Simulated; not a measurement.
**What a change does: single-point calculation on MnCuP**

System: MnCuP (Pnma, 12 atoms in the cell).
Method of the first run: DFT PBE, scalar-relativistic, plane waves, PAW, spin-polarised.

Text and figures count atoms from 1; the logs count them from 0 in places.

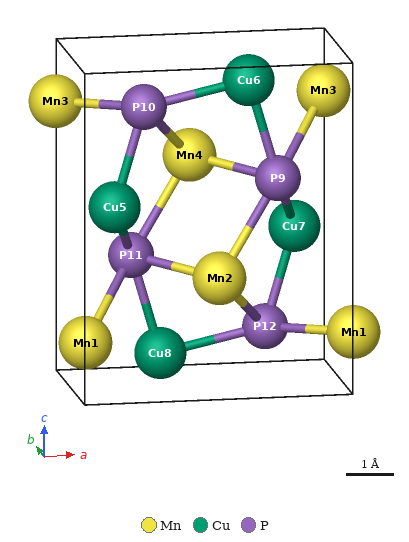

**Figure 1.** The structure as given in the input (ball-and-stick view of the cell of the calculation, seen slightly off an axis; atoms are numbered from 1 in the order of the input).

### Input, the first run
```yaml
crystal:
  lattice:
    - [5.897892721, 0.0, 0.0]
    - [0.0, 3.4650947249, 0.0]
    - [0.0, 0.0, 7.3571843834]
  atoms:
    - { symbol: Mn, position: [0.0294304588, 0.25, 0.160865524], spin: 3.5 }
    - { symbol: Mn, position: [0.5294304588, 0.25, 0.339134476], spin: -3.5 }
    - { symbol: Mn, position: [0.9705695412, 0.75, 0.839134476], spin: -3.5 }
    - { symbol: Mn, position: [0.4705695412, 0.75, 0.660865524], spin: 3.5 }
    - { symbol: Cu, position: [0.1379900041, 0.25, 0.5662647944] }
    - { symbol: Cu, position: [0.6379900041, 0.25, 0.9337352056] }
    - { symbol: Cu, position: [0.8620099959, 0.75, 0.4337352056] }
    - { symbol: Cu, position: [0.3620099959, 0.75, 0.0662647944] }
    - { symbol: P, position: [0.7471334087, 0.25, 0.6344745289] }
    - { symbol: P, position: [0.2471334087, 0.25, 0.8655254711] }
    - { symbol: P, position: [0.2528665913, 0.75, 0.3655254711] }
    - { symbol: P, position: [0.7528665913, 0.75, 0.1344745289] }
basis:
  ecutwfc: 420
  ecutrho_ratio: 4
kpoints:
  mp_grid: { grid: [6, 10, 6] }
hamiltonian:
  xc: pbe
scf:
  occupations: { method: gaussian, width: 0.05 }
  lower_state_search: "off"
output:
  forces: true
  stress: true
  eigenvalues: true
  populations: true
magnetization:
  spin_polarized: true
```

Launched with:
```bash
dft run input.yaml --threads 4 --pin off --max-ram 10240MiB --backend cpu --events-out ev --progress --plain --runs-dir out
```

Hardware: 4 threads of Intel Xeon (Sapphire Rapids), 64 GiB of memory available, shared host.

### Output, shortened to warnings, some set-up lines, iterations and results (the first run)
```
Basis set: ecut = 420 eV, 2937 PW (Γ), exchange–correlation on 80×48×100 points (8 copies of the dense FFT grid, shifted against one another)
Symmetry: 4 space group operations
k-points: 96 of 360 (time reversal used)
Initial density: superposition of atomic densities (chi_scale 0.1, normalization cell)
[...]
SCF iter   1: F=—  HF=-45140.942767 eV  |F-HF|=—  |Δ(HF+E_count)|=         —  Δρ=3.04e-1 (↑3.04e-1 ↓3.04e-1)  dr2=5.03e2  dr2_m=8.93e0  M=-0.000 μB ∫|m|=7.899 μB  β_m=0.30  …
SCF iter   2: F=—  HF=-45151.016821 eV  |F-HF|=—  |Δ(HF+E_count)|=    1.01e1  Δρ=1.80e-1 (↑1.80e-1 ↓1.80e-1)  dr2=1.28e2  dr2_m=2.52e0  M=0.000 μB ∫|m|=11.864 μB  β_m=0.30  …
SCF iter   3: F=—  HF=-45122.836492 eV  |F-HF|=—  |Δ(HF+E_count)|=    2.82e1  Δρ=5.51e-2 (↑5.51e-2 ↓5.51e-2)  dr2=1.05e1  dr2_m=8.93e-2  M=0.000 μB ∫|m|=13.348 μB  β_m=0.30  …
SCF iter   4: F=—  HF=-45121.180441 eV  |F-HF|=—  |Δ(HF+E_count)|=    1.66e0  Δρ=2.24e-2 (↑2.24e-2 ↓2.24e-2)  dr2=3.32e0  dr2_m=8.22e-2  M=-0.000 μB ∫|m|=12.998 μB  β_m=0.30  …
SCF iter   5: F=—  HF=-45120.983300 eV  |F-HF|=—  |Δ(HF+E_count)|=   1.97e-1  Δρ=1.63e-2 (↑1.63e-2 ↓1.63e-2)  dr2=7.42e-1  dr2_m=2.87e-2  M=0.000 μB ∫|m|=13.206 μB  β_m=0.26  …
[... 8 lines ...]
SCF iter  14: F=—  HF=-45121.034308 eV  |F-HF|=—  |Δ(HF+E_count)|=   4.77e-6  Δρ=6.04e-5 (↑5.89e-5 ↓6.04e-5)  dr2=1.45e-5  dr2_m=3.59e-7  M=-0.000 μB ∫|m|=13.005 μB  β_m=0.68 …
SCF iter  15: F=—  HF=-45121.034308 eV  |F-HF|=—  |Δ(HF+E_count)|=   2.23e-7  Δρ=5.16e-5 (↑5.13e-5 ↓5.16e-5)  dr2=1.06e-5  dr2_m=4.09e-8  M=0.000 μB ∫|m|=13.004 μB  β_m=0.50  …
SCF iter  16: F=—  HF=-45121.034306 eV  |F-HF|=—  |Δ(HF+E_count)|=   1.95e-6  Δρ=1.22e-5 (↑1.22e-5 ↓1.21e-5)  dr2=7.72e-7  dr2_m=6.40e-9  M=0.000 μB ∫|m|=13.004 μB  β_m=0.50  …
SCF iter  17: F=-45121.034306 eV  HF=-45121.034306 eV  |F-HF|=1.81e-8  |Δ(HF+E_count)|=   1.18e-7  Δρ=4.79e-6 (↑4.79e-6 ↓4.74e-6)  dr2=9.96e-8  dr2_m=4.49e-9  M=-0.000 μB …
SCF 1 converged in 17 iterations: F = -45121.034306 eV  dr2 = 9.96e-8
SCF converged after 17 iterations
Magnetization: -0.0000 μB (78.0000 up, 78.0000 down)
Absolute magnetization: 13.1144 μB (∫|ρ↑−ρ↓|, with the PAW one-centre terms)
Spin contamination: 6.1439 ħ² per cell (⟨S²⟩ above its minimum at these occupations)
Per-site moments (μB) at R_I (Å): [(2.8492025561383962, 0.9848346242437256), (-2.8492032528180817, 0.9848346242437255), (-2.8492032528180835, 0.9848346242437255), (2.8492025561383945, 0.9848346242437255), (-0.004811114080154095, 0.9462289343424104), (0.004811268222551232, 0.9462289343424104), …
Free energy (F): -45121.034306 eV
Harris-Foulkes:  -45121.034306 eV  (|F-HF|=1.81e-8)
Internal energy: -45121.030764 eV  (E = F + TS)
E sigma→0 (E₀):  -45121.032535 eV
Entropy (-TS):   -0.003542 eV (-0.295 meV/atom)
Fermi energy:    16.122987 eV
--- Per-component energies (eV) ---
  E_band       = -2309.867119
  E_kinetic    = 2717.458946
  E_local      = -26940.110855  (includes V_loc(G=0)·N_el)
  E_nonlocal   = 2676.955781
  E_hartree    = 11792.483894
  E_xc         = -1065.655100
  E_vxc        = -1296.718604  (∫ρ·V_xc dr)
  E_paw        = -14141.834778  (= ΣΔE_a)
  E_vpaw       = -3052.410617  (= ΣTr[D̂ρ^β])
  E_aug_tail   = 0.001064  (compensation charges beyond the density's cutoff)
  E_ewald      = -20160.329716
  E_smearing   = -0.003542  (= −TS)
  E_closure    = -0.000000  (closes the sum)
  Σ components = -45121.034306   (vs F -45121.034306, Δ=0.00e0)
--- Forces (eV/Å), atoms counted from 1 ---
  atom   1  Mn     0.36096270     0.00000000     0.23885049
  atom   2  Mn     0.36096356     0.00000000    -0.23884989
  atom   3  Mn    -0.36096356     0.00000000    -0.23884989
  atom   4  Mn    -0.36096270     0.00000000     0.23885049
  atom   5  Cu    -0.14101281     0.00000000    -0.16292066
  atom   6  Cu    -0.14101026     0.00000000     0.16292164
  atom   7  Cu     0.14101026     0.00000000     0.16292164
  atom   8  Cu     0.14101281     0.00000000    -0.16292066
  atom   9  P     -0.11938971     0.00000000    -0.34371136
  atom  10  P     -0.11939300     0.00000000     0.34371118
  atom  11  P      0.11939300     0.00000000     0.34371118
  atom  12  P      0.11938971     0.00000000    -0.34371136
  max |Σ_I F_I| component: 2.82e-6 eV/Å
--- Stress (GPa, compression-positive) ---
        3.045938       0.000000       0.000000
        0.000000       3.672249       0.000000
        0.000000       0.000000      -2.793115
  P = ⅓ Tr σ = 1.3084 GPa (13.084 kbar)
[...]
```

The input of the second run differs as follows (lines with − go, lines with + come):
```diff
-    - { symbol: Mn, position: [0.5294304588, 0.25, 0.339134476], spin: -3.5 }
+    - { symbol: Mn, position: [0.5294304588, 0.25, 0.339134476], spin: 3.5 }
-    - { symbol: Mn, position: [0.4705695412, 0.75, 0.660865524], spin: 3.5 }
+    - { symbol: Mn, position: [0.4705695412, 0.75, 0.660865524], spin: -3.5 }
```

How does the second run compare with the first run?

With the same functional and potentials, the second run lies 6.4 meV per atom higher. The pressure goes from 1.31 to −0.43 GPa. The largest force goes from 0.433 to 0.402 eV/Å. The SCF takes 19 iterations against 17.

### Output, shortened to warnings, some set-up lines, iterations and results (the second run)
```
Basis set: ecut = 420 eV, 2937 PW (Γ), exchange–correlation on 80×48×100 points (8 copies of the dense FFT grid, shifted against one another)
Symmetry: 4 space group operations
k-points: 96 of 360 (time reversal used)
Initial density: superposition of atomic densities (chi_scale 0.1, normalization cell)
[...]
SCF iter   1: F=—  HF=-45141.209744 eV  |F-HF|=—  |Δ(HF+E_count)|=         —  Δρ=2.99e-1 (↑2.99e-1 ↓2.99e-1)  dr2=4.91e2  dr2_m=8.14e0  M=-0.000 μB ∫|m|=8.304 μB  β_m=0.30  …
SCF iter   2: F=—  HF=-45149.831593 eV  |F-HF|=—  |Δ(HF+E_count)|=    8.62e0  Δρ=1.78e-1 (↑1.78e-1 ↓1.78e-1)  dr2=1.23e2  dr2_m=2.90e0  M=-0.000 μB ∫|m|=11.533 μB  β_m=0.30  …
SCF iter   3: F=—  HF=-45122.593631 eV  |F-HF|=—  |Δ(HF+E_count)|=    2.72e1  Δρ=5.30e-2 (↑5.30e-2 ↓5.30e-2)  dr2=9.14e0  dr2_m=1.78e-1  M=0.000 μB ∫|m|=12.988 μB  β_m=0.30  …
SCF iter   4: F=—  HF=-45121.083299 eV  |F-HF|=—  |Δ(HF+E_count)|=    1.51e0  Δρ=2.30e-2 (↑2.30e-2 ↓2.30e-2)  dr2=3.28e0  dr2_m=1.48e-1  M=0.000 μB ∫|m|=12.715 μB  β_m=0.30  …
SCF iter   5: F=—  HF=-45120.892209 eV  |F-HF|=—  |Δ(HF+E_count)|=   1.91e-1  Δρ=1.71e-2 (↑1.71e-2 ↓1.71e-2)  dr2=7.06e-1  dr2_m=7.57e-2  M=0.000 μB ∫|m|=12.842 μB  β_m=0.27  …
[... 10 lines ...]
SCF iter  16: F=—  HF=-45120.957543 eV  |F-HF|=—  |Δ(HF+E_count)|=   1.85e-6  Δρ=3.09e-5 (↑3.09e-5 ↓3.02e-5)  dr2=4.44e-6  dr2_m=4.42e-8  M=0.000 μB ∫|m|=12.221 μB  β_m=0.51  …
SCF iter  17: F=—  HF=-45120.957543 eV  |F-HF|=—  |Δ(HF+E_count)|=   2.81e-7  Δρ=1.06e-5 (↑1.06e-5 ↓9.98e-6)  dr2=4.74e-7  dr2_m=1.25e-8  M=0.000 μB ∫|m|=12.220 μB  β_m=0.67  …
SCF iter  18: F=—  HF=-45120.957543 eV  |F-HF|=—  |Δ(HF+E_count)|=   1.31e-8  Δρ=5.04e-6 (↑4.95e-6 ↓5.04e-6)  dr2=1.73e-7  dr2_m=2.99e-9  M=-0.000 μB ∫|m|=12.220 μB  β_m=0.70 …
SCF iter  19: F=-45120.957543 eV  HF=-45120.957543 eV  |F-HF|=1.05e-8  |Δ(HF+E_count)|=   1.58e-8  Δρ=2.35e-6 (↑2.35e-6 ↓2.13e-6)  dr2=2.74e-8  dr2_m=9.35e-10  M=-0.000 μB …
SCF 1 converged in 19 iterations: F = -45120.957543 eV  dr2 = 2.74e-8
SCF converged after 19 iterations
Magnetization: -0.0000 μB (78.0000 up, 78.0000 down)
Absolute magnetization: 12.3188 μB (∫|ρ↑−ρ↓|, with the PAW one-centre terms)
Spin contamination: 5.7350 ħ² per cell (⟨S²⟩ above its minimum at these occupations)
Per-site moments (μB) at R_I (Å): [(2.6884190206848135, 0.9848346242437256), (2.688419020684814, 0.9848346242437255), (-2.6884199134182745, 0.9848346242437255), (-2.6884199134182767, 0.9848346242437255), (0.013183583455934001, 0.9462289343424104), (0.013183583455934705, 0.9462289343424104), …
Free energy (F): -45120.957543 eV
Harris-Foulkes:  -45120.957543 eV  (|F-HF|=1.05e-8)
Internal energy: -45120.951607 eV  (E = F + TS)
E sigma→0 (E₀):  -45120.954575 eV
Entropy (-TS):   -0.005936 eV (-0.495 meV/atom)
Fermi energy:    16.143365 eV
--- Per-component energies (eV) ---
  E_band       = -2311.401060
  E_kinetic    = 2717.479951
  E_local      = -26936.692804  (includes V_loc(G=0)·N_el)
  E_nonlocal   = 2674.109768
  E_hartree    = 11790.160502
  E_xc         = -1065.474320
  E_vxc        = -1296.517797  (∫ρ·V_xc dr)
  E_paw        = -14140.206051  (= ΣΔE_a)
  E_vpaw       = -3050.093325  (= ΣTr[D̂ρ^β])
  E_aug_tail   = 0.001064  (compensation charges beyond the density's cutoff)
  E_ewald      = -20160.329716
  E_smearing   = -0.005936  (= −TS)
  E_closure    = -0.000000  (closes the sum)
  Σ components = -45120.957543   (vs F -45120.957543, Δ=0.00e0)
--- Forces (eV/Å), atoms counted from 1 ---
  atom   1  Mn     0.39080606     0.00000000     0.09319428
  atom   2  Mn     0.39080606     0.00000000    -0.09319428
  atom   3  Mn    -0.39080902     0.00000000    -0.09319209
  atom   4  Mn    -0.39080902     0.00000000     0.09319209
  atom   5  Cu    -0.12183146     0.00000000    -0.03806699
  atom   6  Cu    -0.12183146     0.00000000     0.03806699
  atom   7  Cu     0.12183347    -0.00000000     0.03806154
  atom   8  Cu     0.12183347     0.00000000    -0.03806154
  atom   9  P     -0.27109185     0.00000000    -0.17785840
  atom  10  P     -0.27109185     0.00000000     0.17785840
  atom  11  P      0.27109391     0.00000000     0.17784909
  atom  12  P      0.27109391     0.00000000    -0.17784909
  max |Σ_I F_I| component: 2.22e-6 eV/Å
--- Stress (GPa, compression-positive) ---
        0.871162       0.000000       0.000000
        0.000000       1.306784       0.000000
        0.000000       0.000000      -3.464963
  P = ⅓ Tr σ = -0.4290 GPa (-4.290 kbar)
[...]
```

### The two runs side by side

| quantity | the first run | the second run |
| --- | --- | --- |
| outcome | converged | converged |
| free energy per atom (eV) | −3760.0862 | −3760.0798 |
| energy per atom, smearing taken to zero (eV) | −3760.0860 | −3760.0795 |
| gap on the mesh (eV) | 0.00 | 0.00 |
| net moment of the cell (μB) | 0.00 | 0.00 |
| absolute moment of the cell (μB) | 13.11 | 12.32 |
| pressure (GPa) | 1.31 | −0.43 |
| largest force (eV/Å) | 0.433 | 0.402 |
| SCF iterations | 17 | 19 |
| irreducible k-points | 96 | 96 |
| plane waves at Γ | 2937 | 2937 |
| wall time (shared host) | 1.7 min | 1.8 min |
